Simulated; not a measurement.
# Nb$_{16}$H: nudged elastic band (part 2 of 2)

Continued. System: Nb$_{16}$H (defect cell, 17 atoms in the cell). Method: DFT PBEsol, scalar-relativistic, plane waves, PAW, no spin polarisation; cutoff 420 eV, 3×3×3 k-mesh, Gaussian smearing of 0.1 eV. It belongs to a series of runs on one base structure; here: band between the two ends.

Geometry of the input (Å; fractional positions):
```
6.6000  0.0000  0.0000
0.0000  6.6000  0.0000
0.0000  0.0000  6.6000
Nb -0.0003  0.0015  0.0002
Nb 0.4998  0.0015  0.0002
Nb -0.0004  0.5022  0.0002
Nb 0.0062  -0.0059  0.5002
Nb 0.2497  0.2480  0.2503
Nb 0.4999  0.5022  0.0002
Nb 0.4933  -0.0059  0.5002
Nb 0.7497  0.2554  0.2438
Nb 0.0007  0.4997  0.5002
Nb 0.2497  0.7474  0.2505
Nb 0.2497  0.2480  0.7501
Nb 0.4988  0.4997  0.5002
Nb 0.7497  0.7498  0.2492
Nb 0.7497  0.2555  0.7567
Nb 0.2497  0.7474  0.7500
Nb 0.7497  0.7498  0.7512
H  0.7497  0.1247  0.5003
```

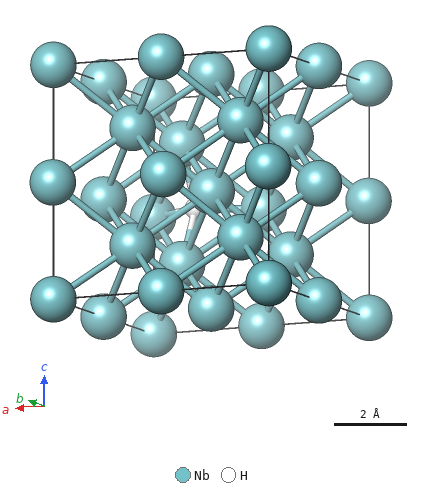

The starting structure (ball-and-stick view of the cell of the calculation, seen at an oblique angle).

Output, continued
```
  k-point 1: bands = ["-36.4414", "-36.3586", "-36.2800", "-36.2674", "-36.2541", "-36.2315", "-36.2299", "-36.2156", "-36.2120", "-36.2051", "-36.2014", "-36.1968", "-36.1718", "-36.1643", "-36.1195", "-36.0505", "-13.1624", "-13.0854", "-13.0761", "-13.0733", "-13.0671", "-13.0640", "-12.8901", "-12.8365", "-12.8094", "-12.7966", "-12.7846", "-12.7836", "-12.7497", "-12.7135", "-12.6817", "-12.6764", "-12.5153", "-12.5128", "-12.4490", "-12.4192", "-12.3316", "-12.3051", "-12.2855", "-12.2802", "-12.2646", "-12.2492", "-12.2462", "-12.2386", "-12.2296", "-12.2226", "-12.2101", "-12.1788", "-12.1328", "-12.0853", "-12.0640", "-12.0579", "-12.0573", "-12.0248", "-12.0204", "-11.9215", "-11.8989", "-11.8854", "-11.8757", "-11.8666", "-11.8614", "-11.8608", "-11.8440", "-11.8421", "10.7624", "12.6958", "13.8854", "14.2797", "14.3076", "14.3242", "14.3326", "14.4272", "14.5058", "14.5631", "14.6834", "15.0269", "15.0353", "15.0371", "15.1828", "15.3382", "15.7419", "15.8550", "15.9177", "16.0485", "16.1013", "16.1555", "16.3893", "16.4313", "16.4671", "16.5018", "16.6815", "16.8044", "16.8381", "16.8659", "17.3658", "17.5113", "17.5679", "17.5819", "17.6211", "17.7181", "17.9853", "18.0264", "18.0932", "18.1368", "18.2165", "18.3752", "18.4007", "18.4401", "18.5078", "18.5142", "18.9235", "19.0561", "19.2094", "19.3512", "19.4599", "19.4807", "19.4970", "19.9140", "19.9362", "20.1423", "20.4783", "20.5561", "20.5716", "20.5861", "21.2036", "21.2364"]
  k-point 2: bands = ["-36.4414", "-36.3586", "-36.2799", "-36.2674", "-36.2541", "-36.2315", "-36.2299", "-36.2156", "-36.2120", "-36.2051", "-36.2014", "-36.1968", "-36.1718", "-36.1643", "-36.1195", "-36.0505", "-13.1624", "-13.0854", "-13.0761", "-13.0733", "-13.0671", "-13.0640", "-12.8901", "-12.8365", "-12.8094", "-12.7966", "-12.7846", "-12.7836", "-12.7497", "-12.7135", "-12.6817", "-12.6764", "-12.5153", "-12.5128", "-12.4490", "-12.4192", "-12.3316", "-12.3051", "-12.2855", "-12.2802", "-12.2646", "-12.2492", "-12.2462", "-12.2386", "-12.2296", "-12.2226", "-12.2101", "-12.1787", "-12.1328", "-12.0853", "-12.0640", "-12.0579", "-12.0573", "-12.0248", "-12.0204", "-11.9215", "-11.8989", "-11.8854", "-11.8757", "-11.8666", "-11.8614", "-11.8608", "-11.8440", "-11.8421", "10.7625", "12.6958", "13.8855", "14.2798", "14.3076", "14.3242", "14.3326", "14.4271", "14.5058", "14.5631", "14.6834", "15.0269", "15.0353", "15.0371", "15.1828", "15.3382", "15.7418", "15.8550", "15.9178", "16.0485", "16.1013", "16.1555", "16.3892", "16.4313", "16.4671", "16.5018", "16.6814", "16.8044", "16.8382", "16.8659", "17.3658", "17.5113", "17.5679", "17.5820", "17.6211", "17.7181", "17.9853", "18.0264", "18.0932", "18.1368", "18.2165", "18.3751", "18.4007", "18.4401", "18.5078", "18.5143", "18.9236", "19.0561", "19.2093", "19.3512", "19.4599", "19.4807", "19.4970", "19.9139", "19.9362", "20.1423", "20.4784", "20.5561", "20.5716", "20.5861", "21.2036", "21.2364"]
  k-point 13: bands = ["-36.3899", "-36.3351", "-36.3204", "-36.3145", "-36.2837", "-36.2684", "-36.2632", "-36.2265", "-36.2011", "-36.1799", "-36.1762", "-36.1625", "-36.1415", "-36.1308", "-36.1258", "-36.0805", "-13.0457", "-12.9943", "-12.9864", "-12.9288", "-12.9217", "-12.8946", "-12.8884", "-12.8800", "-12.8667", "-12.8563", "-12.7969", "-12.7873", "-12.7712", "-12.7662", "-12.6591", "-12.6289", "-12.6245", "-12.6062", "-12.5870", "-12.5824", "-12.5402", "-12.5253", "-12.5131", "-12.3479", "-12.3292", "-12.2015", "-12.1697", "-12.1454", "-12.1409", "-12.1357", "-12.1285", "-12.1175", "-12.1015", "-12.0675", "-12.0595", "-12.0517", "-11.9897", "-11.9856", "-11.9669", "-11.9591", "-11.9004", "-11.8862", "-11.8818", "-11.8758", "-11.8727", "-11.8630", "-11.8522", "-11.8378", "11.0573", "13.4955", "14.3477", "14.3608", "14.4965", "14.7314", "14.7528", "14.9388", "15.0804", "15.1659", "15.2151", "15.2294", "15.4181", "15.5484", "15.6458", "15.6892", "15.7373", "15.7964", "15.8234", "16.0084", "16.1878", "16.2285", "16.3363", "16.3546", "16.3694", "16.5174", "16.6077", "16.6337", "16.6842", "16.7707", "16.8561", "16.8800", "16.9350", "17.0370", "17.0848", "17.1068", "17.1364", "17.1901", "17.2311", "17.2560", "17.2941", "17.3571", "17.3901", "17.4186", "17.4669", "17.4773", "17.5590", "18.5241", "19.9217", "20.0554", "20.1409", "20.1888", "20.3446", "20.4125", "20.4464", "20.4509", "20.4779", "20.5129", "20.7659", "20.8071", "20.9090", "20.9453"]
this run last wrote the band of iteration 5 to [file]
--- NEB band (9 images, 5 band iterations, 228 SCF iterations) ---
  forward barrier  = 0.191300 eV
  backward barrier = 0.191294 eV
  lagrangian_above_aufbau_ev (what the smearing adds, to first order; not taken off the barriers): saddle image -0.030005 eV, end points -0.026999 and -0.027027 eV
  climbing image's point = of an order that was not read
  energies are F+E_penalty+E_count in eV, relative to image 0
  image     s (Å)  Δ vs image 0  max|band force component| (eV/Å)
      0    0.0000      0.000000                                 —
      1    0.1470      0.028168                          2.543e-2
      2    0.2941      0.096364                          3.731e-2
      3    0.4414      0.163673                          3.632e-2
  *   4    0.5888      0.191300                          3.607e-2
      5    0.7359      0.163592                          3.646e-2
      6    0.8829      0.096391                          3.717e-2
      7    1.0297      0.028287                          2.537e-2
      8    1.1764      0.000007                                 —
  climbing-image geometry (image 4):
  cell:  # Å, volume = 287.4960 Å³
    - [6.6, 0.0, 0.0]
    - [0.0, 6.6, 0.0]
    - [0.0, 0.0, 6.6]
  atoms:
    - { symbol: Nb, position: [-0.0001524157629115008, 0.001418345838272823, 0.0005201709849350709] }
    - { symbol: Nb, position: [0.4997164624245978, 0.001423075715477542, 0.0005089558132129741] }
    - { symbol: Nb, position: [-0.0018391714623293453, 0.5021845450194687, -0.0019810747673874767] }
    - { symbol: Nb, position: [0.012038997273829713, -0.0045580122416154925, 0.5047579321649301] }
    - { symbol: Nb, position: [0.24978549293026275, 0.25105499364886297, 0.24914492569040533] }
    - { symbol: Nb, position: [0.5013883446591445, 0.5021945621005092, -0.001991798129948949] }
    - { symbol: Nb, position: [0.48752930648644166, -0.004545091262249121, 0.5047440010216269] }
    - { symbol: Nb, position: [0.7497742752420593, 0.25898597443832394, 0.24121023813205097] }
    - { symbol: Nb, position: [-0.00015289899894352566, 0.49967534676756536, 0.49878224907263086] }
    - { symbol: Nb, position: [0.2497806017339472, 0.7501651952463477, 0.2525278389282397] }
    - { symbol: Nb, position: [0.24978171526899717, 0.24767344074207784, 0.7500397801792679] }
    - { symbol: Nb, position: [0.49971722274059677, 0.4996860840278999, 0.4987766168912604] }
    - { symbol: Nb, position: [0.7497826408866637, 0.7525885351990247, 0.25014152596544315] }
    - { symbol: Nb, position: [0.7497837611511449, 0.25005154102309657, 0.7476073433490098] }
    - { symbol: Nb, position: [0.24978040954061573, 0.7460268638575113, 0.7541691095063665] }
    - { symbol: Nb, position: [0.7497818497189744, 0.748028495712742, 0.7521690728830155] }
    - { symbol: H, position: [0.749787636166909, 0.05870709416668445, 0.4414324823149413] }
```

The last band as extended XYZ (Å, eV, eV/Å)
```
17
Lattice="6.6000 0.0000 0.0000 0.0000 6.6000 0.0000 0.0000 0.0000 6.6000" Properties=species:S:1:pos:R:3:forces:R:3 image=0 energy=-71943.66754
Nb   -0.0023    0.0101    0.0016    0.0044   0.0039   0.0002
Nb    3.2988    0.0101    0.0016   -0.0046   0.0038   0.0000
Nb   -0.0030    3.3145    0.0016    0.0031   0.0010   0.0002
Nb    0.0408   -0.0388    3.3016   -0.0005  -0.0072   0.0000
Nb    1.6482    1.6369    1.6522   -0.0001  -0.0035  -0.0052
Nb    3.2996    3.3144    0.0016   -0.0034   0.0011   0.0001
Nb    3.2555   -0.0389    3.3016    0.0003  -0.0072   0.0002
Nb    4.9482    1.6859    1.6090   -0.0001   0.0063   0.0022
Nb    0.0047    3.2982    3.3016    0.0004  -0.0022  -0.0001
Nb    1.6482    4.9327    1.6530    0.0001  -0.0018  -0.0055
Nb    1.6482    1.6370    4.9510    0.0000  -0.0034   0.0055
Nb    3.2918    3.2982    3.3016   -0.0008  -0.0021  -0.0001
Nb    4.9482    4.9488    1.6450   -0.0002   0.0029   0.0008
Nb    4.9483    1.6860    4.9944   -0.0002   0.0059  -0.0027
Nb    1.6482    4.9327    4.9501    0.0002  -0.0020   0.0057
Nb    4.9482    4.9488    4.9582   -0.0002   0.0029  -0.0007
H     4.9479    0.8233    3.3018    0.0016   0.0015  -0.0006
17
Lattice="6.6000 0.0000 0.0000 0.0000 6.6000 0.0000 0.0000 0.0000 6.6000" Properties=species:S:1:pos:R:3:forces:R:3 image=1 energy=-71943.63937
Nb   -0.0027    0.0148    0.0024   -0.0002  -0.0098  -0.0143
Nb    3.2993    0.0148    0.0023    0.0003  -0.0097  -0.0141
Nb   -0.0073    3.3176   -0.0030    0.0042  -0.0131  -0.0109
Nb    0.0591   -0.0420    3.3067   -0.0283  -0.0316  -0.0356
Nb    1.6483    1.6474    1.6511   -0.0002  -0.0213  -0.0164
Nb    3.3039    3.3176   -0.0031   -0.0045  -0.0132  -0.0108
Nb    3.2375   -0.0420    3.3066    0.0285  -0.0314  -0.0355
Nb    4.9483    1.6914    1.6022    0.0003  -0.0291  -0.0025
Nb    0.0022    3.2980    3.2993    0.0143  -0.0135  -0.0109
Nb    1.6483    4.9402    1.6581   -0.0001  -0.0235  -0.0106
Nb    1.6483    1.6410    4.9533    0.0000  -0.0305  -0.0196
Nb    3.2944    3.2980    3.2993   -0.0143  -0.0141  -0.0110
Nb    4.9483    4.9515    1.6440   -0.0001  -0.0150  -0.0118
Nb    4.9483    1.6673    4.9572    0.0002   0.0138   0.0225
Nb    1.6483    4.9341    4.9633    0.0001  -0.0239  -0.0096
Nb    4.9483    4.9451    4.9603   -0.0002  -0.0058  -0.0294
H     4.9483    0.7053    3.2260    0.0001   0.2717   0.2204
17
Lattice="6.6000 0.0000 0.0000 0.0000 6.6000 0.0000 0.0000 0.0000 6.6000" Properties=species:S:1:pos:R:3:forces:R:3 image=2 energy=-71943.57118
Nb   -0.0026    0.0149    0.0035    0.0001  -0.0063  -0.0159
Nb    3.2994    0.0149    0.0034    0.0000  -0.0064  -0.0155
Nb   -0.0093    3.3183   -0.0066   -0.0026  -0.0178  -0.0202
Nb    0.0718   -0.0405    3.3144   -0.0238  -0.0489  -0.0484
Nb    1.6484    1.6539    1.6502   -0.0002  -0.0264  -0.0185
Nb    3.3061    3.3183   -0.0066    0.0023  -0.0180  -0.0199
Nb    3.2250   -0.0405    3.3144    0.0218  -0.0498  -0.0479
Nb    4.9484    1.6970    1.5957    0.0003  -0.0342  -0.0097
Nb    0.0007    3.2979    3.2974    0.0169  -0.0200  -0.0163
Nb    1.6484    4.9461    1.6624    0.0000  -0.0351  -0.0043
Nb    1.6484    1.6428    4.9544    0.0001  -0.0476  -0.0206
Nb    3.2961    3.2980    3.2974   -0.0168  -0.0206  -0.0163
Nb    4.9484    4.9543    1.6458   -0.0001  -0.0174  -0.0232
Nb    4.9484    1.6540    4.9373    0.0001   0.0068  -0.0020
Nb    1.6484    4.9337    4.9713    0.0003  -0.0358  -0.0048
Nb    4.9484    4.9408    4.9622   -0.0003   0.0059  -0.0436
H     4.9482    0.5966    3.1277    0.0019   0.3716   0.3269
17
Lattice="6.6000 0.0000 0.0000 0.0000 6.6000 0.0000 0.0000 0.0000 6.6000" Properties=species:S:1:pos:R:3:forces:R:3 image=3 energy=-71943.50387
Nb   -0.0020    0.0124    0.0041    0.0031   0.0019  -0.0042
Nb    3.2990    0.0124    0.0041   -0.0029   0.0016  -0.0037
Nb   -0.0106    3.3168   -0.0102    0.0026  -0.0083  -0.0142
Nb    0.0777   -0.0363    3.3233    0.0007  -0.0383  -0.0291
Nb    1.6485    1.6552    1.6486    0.0000  -0.0187  -0.0095
Nb    3.3075    3.3168   -0.0102   -0.0024  -0.0084  -0.0140
Nb    3.2194   -0.0363    3.3232   -0.0040  -0.0395  -0.0282
Nb    4.9485    1.7043    1.5928    0.0001  -0.0263  -0.0098
Nb   -0.0002    3.2976    3.2951    0.0120  -0.0176  -0.0147
Nb    1.6485    4.9483    1.6636    0.0002  -0.0310   0.0109
Nb    1.6485    1.6399    4.9530    0.0002  -0.0370   0.0022
Nb    3.2971    3.2977    3.2950   -0.0119  -0.0182  -0.0146
Nb    4.9485    4.9595    1.6489   -0.0002  -0.0079  -0.0240
Nb    4.9485    1.6505    4.9346   -0.0001  -0.0064  -0.0349
Nb    1.6484    4.9297    4.9743    0.0005  -0.0229   0.0004
Nb    4.9485    4.9383    4.9638   -0.0003   0.0254  -0.0469
H     4.9484    0.4940    3.0187    0.0023   0.2517   0.2343
17
Lattice="6.6000 0.0000 0.0000 0.0000 6.6000 0.0000 0.0000 0.0000 6.6000" Properties=species:S:1:pos:R:3:forces:R:3 image=4 energy=-71943.47624
Nb   -0.0010    0.0094    0.0034    0.0063   0.0095   0.0131
Nb    3.2981    0.0094    0.0034   -0.0064   0.0095   0.0135
Nb   -0.0121    3.3144   -0.0131    0.0173   0.0048  -0.0051
Nb    0.0795   -0.0301    3.3314    0.0253  -0.0054   0.0056
Nb    1.6486    1.6570    1.6444   -0.0004  -0.0241   0.0242
Nb    3.3092    3.3145   -0.0131   -0.0167   0.0045  -0.0047
Nb    3.2177   -0.0300    3.3313   -0.0253  -0.0060   0.0062
Nb    4.9485    1.7093    1.5920    0.0004  -0.0186   0.0188
Nb   -0.0010    3.2979    3.2920    0.0063  -0.0130  -0.0095
Nb    1.6486    4.9511    1.6667    0.0000  -0.0360  -0.0028
Nb    1.6486    1.6346    4.9503   -0.0001   0.0028   0.0358
Nb    3.2981    3.2979    3.2919   -0.0064  -0.0134  -0.0096
Nb    4.9486    4.9671    1.6509   -0.0002   0.0050  -0.0032
Nb    4.9486    1.6503    4.9342   -0.0002   0.0037  -0.0046
Nb    1.6486    4.9238    4.9775    0.0001   0.0145  -0.0141
Nb    4.9486    4.9370    4.9643    0.0000   0.0352  -0.0353
H     4.9486    0.3875    2.9135    0.0000   0.0272  -0.0281
17
Lattice="6.6000 0.0000 0.0000 0.0000 6.6000 0.0000 0.0000 0.0000 6.6000" Properties=species:S:1:pos:R:3:forces:R:3 image=5 energy=-71943.50395
Nb    0.0000    0.0064    0.0036    0.0122   0.0146   0.0175
Nb    3.2973    0.0064    0.0035   -0.0120   0.0145   0.0181
Nb   -0.0105    3.3116   -0.0156    0.0029   0.0139   0.0081
Nb    0.0779   -0.0219    3.3375    0.0007   0.0294   0.0387
Nb    1.6487    1.6528    1.6460    0.0000   0.0096   0.0186
Nb    3.3077    3.3117   -0.0156   -0.0027   0.0137   0.0083
Nb    3.2196   -0.0218    3.3374   -0.0041   0.0285   0.0399
Nb    4.9486    1.7086    1.5969    0.0001   0.0103   0.0261
Nb   -0.0018    3.2973    3.2889    0.0030   0.0040  -0.0020
Nb    1.6486    4.9484    1.6613    0.0003  -0.0025   0.0369
Nb    1.6486    1.6378    4.9529    0.0002  -0.0110   0.0309
Nb    3.2991    3.2974    3.2888   -0.0028   0.0036  -0.0017
Nb    4.9486    4.9668    1.6507    0.0000   0.0354   0.0069
Nb    4.9487    1.6525    4.9417   -0.0002   0.0240   0.0080
Nb    1.6486    4.9271    4.9715    0.0004  -0.0001   0.0230
Nb    4.9487    4.9376    4.9628   -0.0003   0.0468  -0.0256
H     4.9486    0.2826    2.8070    0.0024  -0.2347  -0.2518
17
Lattice="6.6000 0.0000 0.0000 0.0000 6.6000 0.0000 0.0000 0.0000 6.6000" Properties=species:S:1:pos:R:3:forces:R:3 image=6 energy=-71943.57115
Nb    0.0010    0.0041    0.0031    0.0170   0.0162   0.0199
Nb    3.2965    0.0041    0.0030   -0.0169   0.0163   0.0205
Nb   -0.0090    3.3081   -0.0172   -0.0026   0.0200   0.0178
Nb    0.0721   -0.0129    3.3416   -0.0240   0.0485   0.0491
Nb    1.6488    1.6513    1.6471   -0.0002   0.0185   0.0264
Nb    3.3065    3.3082   -0.0172    0.0022   0.0198   0.0180
Nb    3.2254   -0.0129    3.3415    0.0218   0.0480   0.0501
Nb    4.9487    1.7058    1.6041    0.0003   0.0102   0.0340
Nb   -0.0023    3.2980    3.2862    0.0001   0.0159   0.0062
Nb    1.6487    4.9471    1.6582    0.0001   0.0204   0.0474
Nb    1.6487    1.6392    4.9550    0.0000   0.0043   0.0351
Nb    3.2997    3.2981    3.2862    0.0000   0.0155   0.0062
Nb    4.9487    4.9643    1.6470    0.0002   0.0019  -0.0065
Nb    4.9488    1.6558    4.9467   -0.0001   0.0230   0.0173
Nb    1.6487    4.9302    4.9673    0.0003   0.0051   0.0359
Nb    4.9488    4.9393    4.9603   -0.0003   0.0436  -0.0061
H     4.9486    0.1739    2.7045    0.0020  -0.3270  -0.3715
17
Lattice="6.6000 0.0000 0.0000 0.0000 6.6000 0.0000 0.0000 0.0000 6.6000" Properties=species:S:1:pos:R:3:forces:R:3 image=7 energy=-71943.63925
Nb    0.0027    0.0023    0.0029    0.0144   0.0109   0.0135
Nb    3.2949    0.0023    0.0029   -0.0143   0.0110   0.0141
Nb   -0.0068    3.3047   -0.0166    0.0043   0.0109   0.0131
Nb    0.0596   -0.0050    3.3429   -0.0284   0.0357   0.0317
Nb    1.6488    1.6505    1.6535   -0.0002   0.0165   0.0213
Nb    3.3045    3.3047   -0.0167   -0.0046   0.0107   0.0133
Nb    3.2380   -0.0050    3.3429    0.0284   0.0356   0.0317
Nb    4.9488    1.6995    1.6095    0.0003   0.0026   0.0291
Nb   -0.0021    3.2992    3.2861   -0.0002   0.0144   0.0097
Nb    1.6488    4.9483    1.6599    0.0000   0.0195   0.0304
Nb    1.6488    1.6435    4.9608   -0.0001   0.0106   0.0236
Nb    3.2998    3.2993    3.2861    0.0002   0.0141   0.0096
Nb    4.9488    4.9445    1.6336    0.0002  -0.0224  -0.0137
Nb    4.9488    1.6576    4.9494   -0.0001   0.0117   0.0149
Nb    1.6488    4.9383    4.9668    0.0001   0.0097   0.0240
Nb    4.9489    4.9413    4.9558   -0.0002   0.0295   0.0057
H     4.9488    0.0759    2.5959    0.0001  -0.2209  -0.2721
17
Lattice="6.6000 0.0000 0.0000 0.0000 6.6000 0.0000 0.0000 0.0000 6.6000" Properties=species:S:1:pos:R:3:forces:R:3 image=8 energy=-71943.66753
Nb    0.0054    0.0001    0.0026    0.0002   0.0000   0.0017
Nb    3.2925    0.0001    0.0026   -0.0005   0.0000   0.0017
Nb   -0.0024    3.3001   -0.0136    0.0035   0.0000  -0.0020
Nb    0.0418    0.0001    3.3395   -0.0043   0.0000   0.0086
Nb    1.6489    1.6496    1.6638    0.0000   0.0041   0.0035
Nb    3.3003    3.3001   -0.0135   -0.0036   0.0000  -0.0022
Nb    3.2559    0.0001    3.3395    0.0041   0.0000   0.0086
Nb    4.9489    1.6929    1.6151   -0.0001  -0.0042  -0.0082
Nb   -0.0016    3.3001    3.2907    0.0039   0.0000  -0.0031
Nb    1.6489    4.9506    1.6638    0.0000  -0.0041   0.0035
Nb    1.6489    1.6488    4.9681    0.0000   0.0036   0.0020
Nb    3.2994    3.3001    3.2907   -0.0041   0.0000  -0.0029
Nb    4.9489    4.9073    1.6151   -0.0001   0.0042  -0.0082
Nb    4.9489    1.6566    4.9519    0.0000   0.0002  -0.0015
Nb    1.6489    4.9514    4.9681    0.0000  -0.0035   0.0019
Nb    4.9489    4.9437    4.9519    0.0000  -0.0002  -0.0015
H     4.9487    0.0001    2.4779    0.0011   0.0000  -0.0019
```

Results in brief

```json
{"quantity": "outcome", "value": "converged"}
{"quantity": "highest image above the start", "value": "0.191 eV"}
{"quantity": "highest image above the end", "value": "0.191 eV"}
{"quantity": "electrons treated", "value": "209"}
{"quantity": "hardware", "value": "4 threads of Arm Neoverse V1, 24 GiB of memory available, shared host"}
{"quantity": "wall time", "value": "11 min (CPU time 37 min)"}
{"quantity": "peak memory", "value": "3 GiB"}
```

Notes

Whether the highest image is a saddle point, and of what order, was not checked.
